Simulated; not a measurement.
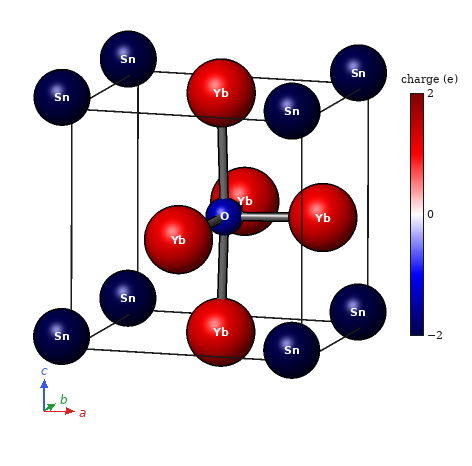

A ball-and-stick picture of a crystal structure, seen slightly off an axis. Thin lines show the simulation cell, with boundary atoms drawn in all their periodic places. The atoms of this Yb₃SnO cell are coloured by their Bader charge.

Run with DFT, PAW plane waves, PBE+U and these settings: E_cut = 420 eV, k-grid 4×4×4, Fermi-Dirac smearing of 0.1 eV, U_eff = 6.02 eV on Yb f, collinear spins.

What charges do the elements carry?

Most positive: Yb; most negative: Sn. Charges: about Yb +1.1 e; Sn -2.0 e; O -1.4 e.

About the cell: it is a known structure type with the cell strained and the atoms shaken on purpose, and it is unrelaxed. It was run through an electronic-structure code as a DFT input.

At this level of theory the cell isn't at rest (compressed, at 6 GPa and force components up to 2.8 eV/Å), so its distances can differ from those at equilibrium, the more so the softer the solid.

Time and hardware: the run behind this (5 atoms in its input) took 76 s (wall time) on one thread (processor not recorded). The program was a development build.
